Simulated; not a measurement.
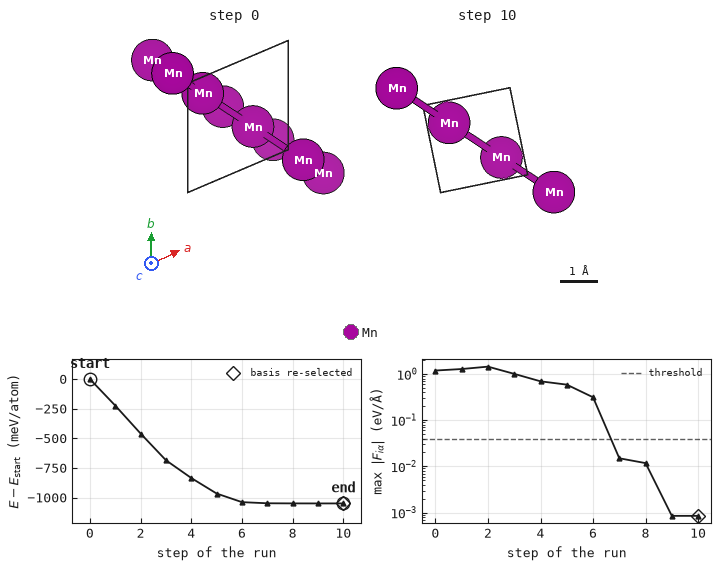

First and last geometry of a relaxation of a crystal of Mn (built on the iodine_64 type) (coarse preliminary run), with the history of the run. The picture is a ball-and-stick view of the cell of the calculation, seen along the c axis.

Case: iodine type (Cmce, No. 64).

Computed with DFT PBEsol, scalar-relativistic, plane waves, PAW.

Input
```yaml
crystal:
  lattice:
    - [2.484417209, -1.6420097198, 0.0]
    - [2.484417209, 1.6420097198, 0.0]
    - [0.0, 0.0, 6.6981668654]
  atoms:
    - { symbol: Mn, position: [0.85, 0.15, 0.117], spin: 1.09 }
    - { symbol: Mn, position: [0.65, 0.35, 0.617], spin: 1.09 }
    - { symbol: Mn, position: [0.15, 0.85, 0.883], spin: 1.09 }
    - { symbol: Mn, position: [0.35, 0.65, 0.383], spin: 1.09 }
basis:
  ecutwfc: 420
kpoints:
  mp_grid: { grid: [6, 6, 4] }
hamiltonian:
  xc: pbesol
scf:
  occupations: { method: gaussian, width: 0.1 }
  lower_state_search: "off"
output:
  forces: true
  stress: true
  eigenvalues: true
  populations: true
magnetization:
  spin_polarized: true
relax:
  adjacent_minimum: "off"
  f_tol: 0.04
  max_steps: 70
  cell: { stress_tol: 0.4 }
```

What do the curves and the structures tell?

It converged. The largest moves relative to the cell, 0.35 Å, are those of Mn1, Mn2, Mn3 and Mn4. Mn4 goes roughly along [−1 1 0]. Cell: a = b 2.978 → 2.422 Å (−18.7 %), c 6.698 → 7.051 Å (+5.3 %), γ 66.9° → 90.0°. Volume −24.3 %. Some distances before and after: Mn1–Mn3 1.851 → 2.457 Å, Mn1–Mn4 3.057 → 2.458 Å, Mn1–Mn1 2.978 → 2.422 Å, Mn1–Mn3 (another image) 3.010 → 2.458 Å. New near contacts form: Mn1–Mn3 (3.01 → 2.46 Å), Mn1–Mn4 (3.06 → 2.46 Å), Mn2–Mn3 (3.06 → 2.46 Å), Mn2–Mn4 (3.01 → 2.46 Å). Bond angles that change, for instance: Mn3–Mn1–Mn4 105.2° → 91.7°, Mn3–Mn1–Mn4 169.5° → 180.0°, Mn4–Mn1–Mn4 85.3° → 88.3°. The space group (tolerance 0.01 Å) goes from Cmce (No. 64) to I4/mmm (No. 139). The energy falls by 1049 meV per atom in 9 accepted moves (10 points after the start). Largest force component: 1.2 eV/Å at the start, 0.00085 eV/Å at the end. The pressure goes from −16.64 to 0.09 GPa. The SCF was repeated once at an unchanged geometry on a basis and grid sized afresh for the cell, which shifted the energy by 0.1 meV per atom at most. The program noted that the starting moments weren't kept. The run may lie on a higher electronic state than the lowest, so the end point isn't shown to be the ground-state structure.

Timing: the PBEsol cell relaxation behind this (4 atoms in its input) took 2.8 min of wall time on one thread (processor not recorded). The program was a development build.
